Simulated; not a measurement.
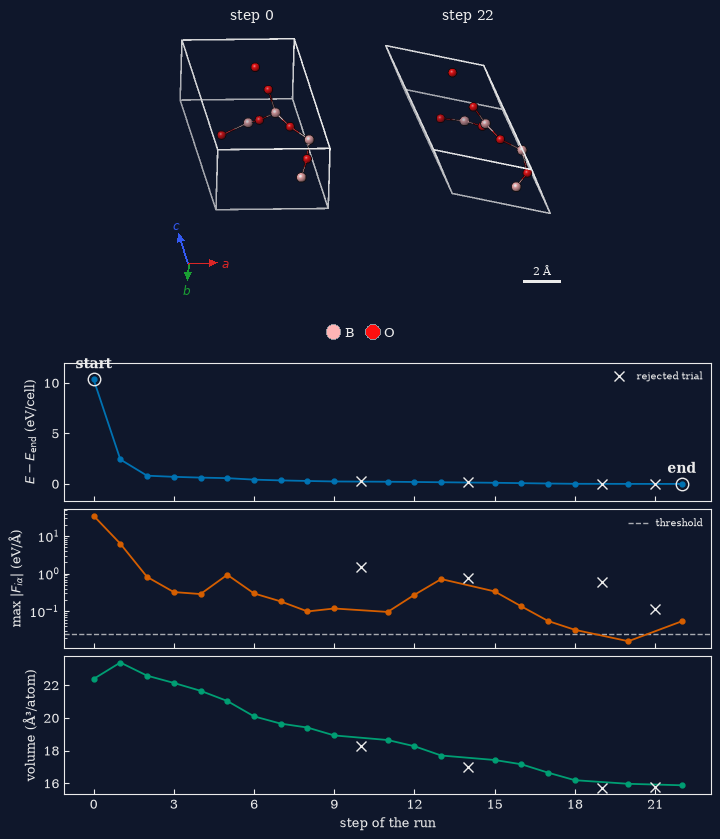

First and last geometry of a relaxation of a crystal of B₂O₃ (a generated structure, set up in P1) (coarse preliminary run), with the history of the run. Style: ball-and-stick. Shown: the cell of the calculation, from a free direction.

The calculation used DFT PBE, scalar-relativistic, plane waves, PAW.

The input:
```yaml
crystal:
  lattice:
    - [-3.8020449913, 3.8822351902, 3.8312110069]
    - [3.9436170905, -3.8211783103, 3.9117262263]
    - [3.684599557, 3.7037328761, -3.770154127]
  atoms:
    - { symbol: B, position: [0.7649046271, 0.7637918262, 0.7460638117] }
    - { symbol: B, position: [0.5325703278, -0.0311543065, 0.7694755211] }
    - { symbol: B, position: [0.9767050342, 0.7169481845, 0.4715631842] }
    - { symbol: B, position: [0.7573221572, 0.5027112351, 1.0134692395] }
    - { symbol: O, position: [0.6221596786, 0.8779935138, 0.7437395201] }
    - { symbol: O, position: [0.8516282207, 0.7549308017, 0.6127763966] }
    - { symbol: O, position: [0.7432425367, 0.6348142708, 0.8866418596] }
    - { symbol: O, position: [0.2399521746, 0.8649348214, 0.6037867425] }
    - { symbol: O, position: [0.6237672943, 0.2742654183, 0.89516511] }
    - { symbol: O, position: [0.8877479488, 0.6407642348, 0.2573186147] }
basis:
  ecutwfc: 420
kpoints:
  mp_grid: { grid: [4, 4, 4] }
hamiltonian:
  xc: pbe
scf:
  occupations: { method: gaussian, width: 0.1 }
  lower_state_search: "off"
output:
  forces: true
  stress: true
  eigenvalues: true
relax:
  adjacent_minimum: "off"
  f_tol: 0.025
  max_steps: 60
  cell: { stress_tol: 0.25 }
```

Launched with:
```bash
dft run input.yaml --threads 1 --pin off --max-ram 2560MiB --backend cpu --events-out ev --progress --plain --runs-dir out
```

**What do the curves and the structures tell?**

The run was cut off at its time limit before the relaxation converged, so the last structure is only a point on the way. O8 moves most relative to the cell: 0.77 Å roughly along [0 1 2]. Largest moves by element: O 0.77 Å, B 0.51 Å. The drawn cell changes as follows: a 6.649 → 5.750 Å (−13.5 %), b 6.742 → 5.774 Å (−14.4 %), c 6.443 → 6.449 Å (+0.1 %), α 109.3° → 106.3°, β 109.2° → 127.6°, γ 109.3° → 89.8°; the volume changes by −29.0 %. Near-neighbour distances that change, for instance: B2–O5 0.998 → 1.373 Å, B2–O9 1.735 → 1.371 Å, B2–O8 1.629 → 1.374 Å, B3–O10 1.145 → 1.380 Å. Among the angles between lasting bonds that change: B1–O5–B2 171.6° → 136.4°, B3–O10–B4 165.2° → 131.6°, B1–O6–B3 168.0° → 135.4°. The space group stays P1 (No. 1). The energy falls by 10.361 eV per cell of the calculation in 18 accepted moves (22 points after the start). The largest force component goes from 35 to 0.054 eV/Å. Pressure: 14.97 GPa at the start and 0.06 GPa at the end. The line search rejected the trial steps at points 10, 14, 19, 21 of the run, counted from 0.

| step | E − E(0), meV/atom | largest force component, eV/Å | pressure, GPa | volume, Å³/atom | note |
| --- | --- | --- | --- | --- | --- |
| 0 | 0.00 | 34.9572 | 14.97 | 22.389 |  |
| 1 | -793.67 | 6.2985 | -1.23 | 23.394 |  |
| 2 | -954.45 | 0.8247 | -0.86 | 22.591 |  |
| 3 | -965.70 | 0.3256 | -0.01 | 22.146 |  |
| 4 | -973.53 | 0.2887 | -0.25 | 21.666 |  |
| 5 | -978.91 | 0.9393 | -1.48 | 21.041 |  |
| 6 | -993.67 | 0.2997 | 0.00 | 20.102 |  |
| 7 | -1001.23 | 0.1839 | -0.07 | 19.656 |  |
| 8 | -1006.77 | 0.0995 | -0.17 | 19.415 |  |
| 9 | -1011.80 | 0.1191 | -0.04 | 18.934 |  |
| 10 | -1008.84 | 1.4736 | -1.68 | 18.290 | rejected |
| 11 | -1014.41 | 0.0965 | -0.03 | 18.653 |  |
| 12 | -1016.84 | 0.2756 | 0.14 | 18.274 |  |
| 13 | -1019.52 | 0.7227 | -0.61 | 17.706 |  |
| 14 | -1020.71 | 0.7729 | -1.76 | 16.991 | rejected |
| 15 | -1024.77 | 0.3390 | -0.33 | 17.432 |  |
| 16 | -1028.25 | 0.1355 | -0.26 | 17.170 |  |
| 17 | -1032.11 | 0.0553 | -0.01 | 16.655 |  |
| 18 | -1034.85 | 0.0323 | -0.08 | 16.196 |  |
| 19 | -1035.42 | 0.6175 | -0.60 | 15.715 | rejected |
| 20 | -1035.75 | 0.0160 | 0.02 | 15.975 |  |
| 21 | -1036.33 | 0.1169 | -0.11 | 15.775 | rejected |
| 22 | -1036.07 | 0.0545 | 0.06 | 15.885 |  |

The PBE cell relaxation behind this (10 atoms in its input) was stopped at its time limit after 9 min of wall time on one thread of Intel Xeon at 2.7 GHz, with a peak memory of 0.55 GiB. The host was shared with other jobs. The program was a development build.
